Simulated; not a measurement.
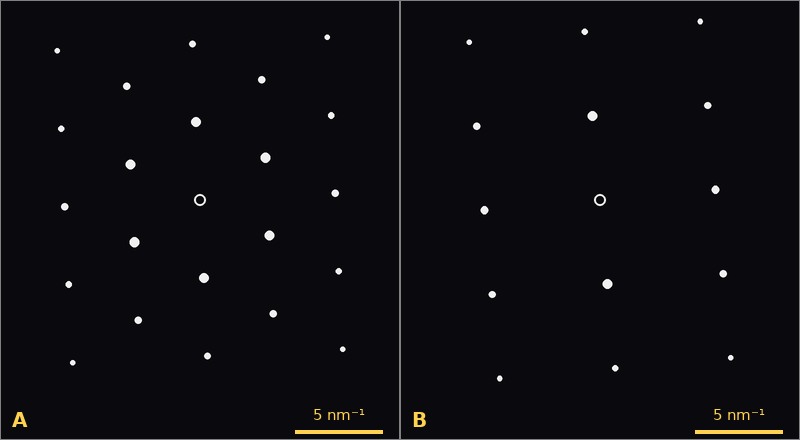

Kinematic electron diffraction patterns (120 kV, B = 0.5 Å², same scale, each along a low-index zone) of two structures of composition Mo, each relaxed at zero pressure with DFT r2SCAN, scalar-relativistic, plane waves, PAW.

The structures (standard cells):
1. Im-3m (No. 229), a = 3.151 Å, 2 atoms; generated start, possibly hypothetical
2. R-3m (No. 166), a = 3.000 Å, c = 6.181 Å (hexagonal axes), 3 atoms; generated start, possibly hypothetical

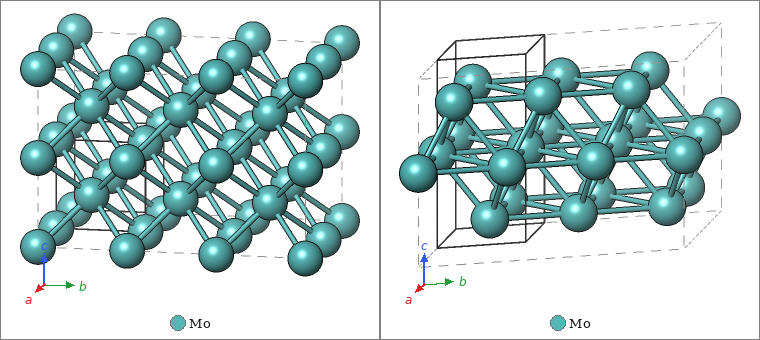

Drawings of the structures 1 to 2, from left to right (each may span several cells).

**Which pattern belongs to which structure, and along which zone?**

A is structure 1 along [111] or an equivalent direction: hexagonal net of -1 1 0 at d = 2.23 Å and -1 0 1 at d = 2.23 Å, 60.0° apart. B is structure 2 along [210] or an equivalent direction: rectangular net of 0 0 3 at d = 2.06 Å and 1 -2 0 at d = 1.50 Å, 90.0° apart.

**Which structure lies lowest at this level of theory, and by how much?**

Structure 1 (Im-3m, 15.64 Å³ an atom) is the lowest of these; structure 2 (R-3m, 16.05 Å³ an atom) lies about 400 meV an atom higher. These are static energies at 0 K; other structures, not shown, may lie lower still.

Time and hardware: of two timed runs behind this (r2SCAN cell relaxation), the shorter took 45 s of wall time and the longer 3.4 min, on one thread (processor not recorded). The program was a development build.
